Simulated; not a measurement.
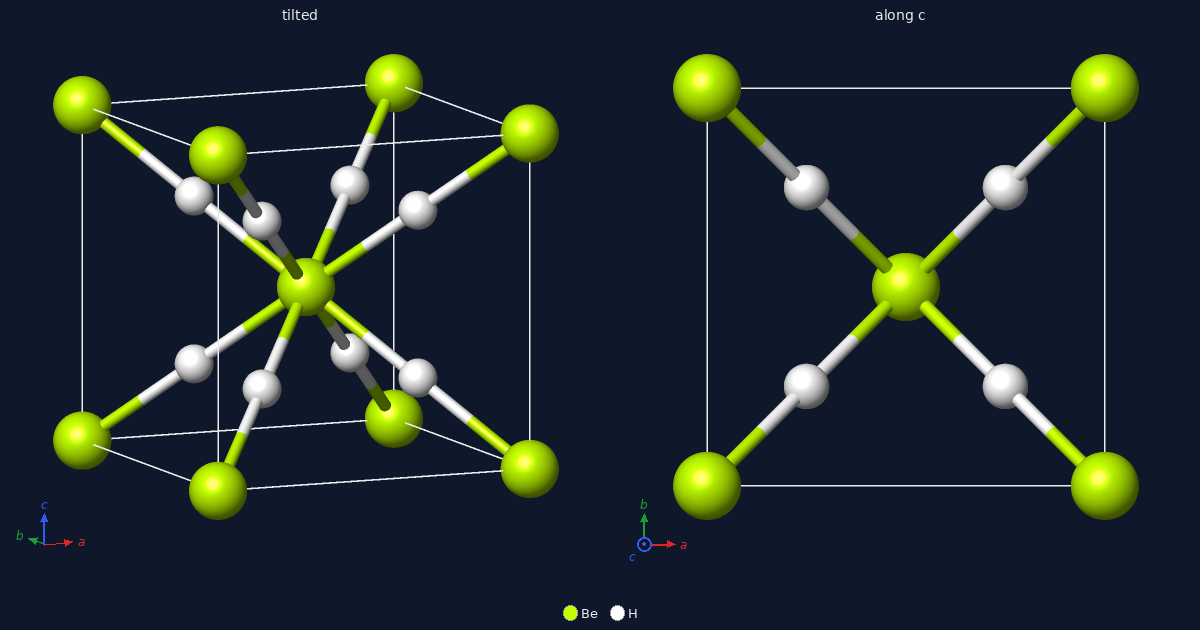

This ball-and-stick model is shown slightly off an axis and along the c axis. The frame is the conventional unit cell; atoms at its boundary are shown with their periodic copies. Cell: a = 3.66 Å, b = 3.66 Å, c = 3.66 Å, α = 90.00°, β = 90.00°, γ = 90.00°.

The initial geometry was a random cell made by a generator, so it need not be a real form of the compound. Earlier steps of the study may have refined or changed the cell and positions. An electronic-structure calculation with the program was run on it.

Question: Explain the picture.

Answer: This is BeH4. It belongs to space group Im-3m (No. 229) and has a body-centred cubic lattice. Counting shared atoms by their share gives 2 Be, 8 H, or 10 atoms. Each Be atom has eight H in a cubic arrangement at about 1.6 Å around it. The coordination shell of H holds two Be in a linear arrangement at about 1.6 Å. The bonds build a three-dimensional framework.

Run with DFT PBE, scalar-relativistic, plane waves, PAW and these settings: a 420 eV plane-wave basis, k-points about 0.17 Å⁻¹ apart, Gaussian smearing of 0.1 eV, no spin polarisation.

Question: Metal or not?

Answer: No gap: in this calculation bands cross the Fermi level.

Question: Predict the Bader charges.

Answer: Be +1.55 e; H -0.39 e.

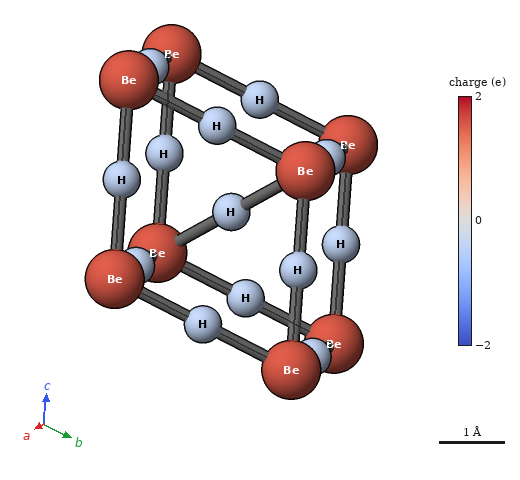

The atoms coloured by those charges. The run's cell of 5 atoms is drawn, so axes and origin can differ from the first picture.

Question: Is this an equilibrium geometry for the method given?

Answer: Yes. All forces vanish to within 0.01 eV/Å. The pressure is 0.0 GPa, close to zero.

The PBE single point behind this (5 atoms in its input) took 19 s of wall time on one thread of Arm Neoverse V2, with a peak memory of 0.29 GiB. Launch command: `dft run input.yaml --threads 1 --pin off --max-ram 2048MiB --backend cpu --events-out ev --progress --plain --runs-dir out`. The host was shared with other jobs. The program was a development build.
